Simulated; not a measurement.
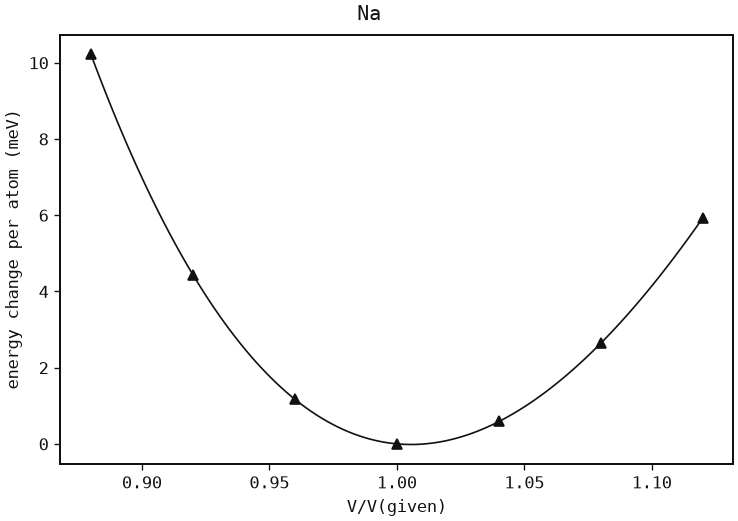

The plot gives the computed energy change per atom against V/V(given) for Na, space group Fd-3m (No. 227).

Structure:
```
CELL_PARAMETERS angstrom
0.00000 3.64145 3.64145
3.64145 0.00000 3.64145
3.64145 3.64145 0.00000
ATOMIC_POSITIONS crystal
Na 0.12500 0.12500 0.12500
Na 0.87500 0.87500 0.87500
```

Computed with an electronic-structure code: plane-wave DFT, scalar-relativistic PAW made under PBE with cores redone for the functional, no dispersion; the given relaxed cell is scaled uniformly, energy at zero smearing counts from the unscaled cell, pressure at the given Fermi-Dirac smearing is positive in compression. Level: LDA, no spin polarisation.

wave cutoff 420 eV; smearing width 0.1 eV; k mesh 9×9×9.

V(given) is 48.29 Å³/atom.

From this curve and the settings, what does the calculation give for the pressure at the same points?

The pressure falls from 0.60 GPa at V/V(given) 0.88 to −0.31 GPa at 1.12, and changes sign near 1.01.

```
V/V(given)  pressure (GPa)
      0.88            0.60
      0.92            0.38
      0.96            0.19
      1.00            0.03
      1.04           -0.11
      1.08           -0.22
      1.12           -0.31
```

Time and hardware: 7 timed runs behind this (inputs of 2 atoms) needed 0.92 to 0.99 s of wall time each (median 0.96 s), on 2 threads (processor not recorded). The program was a development build.
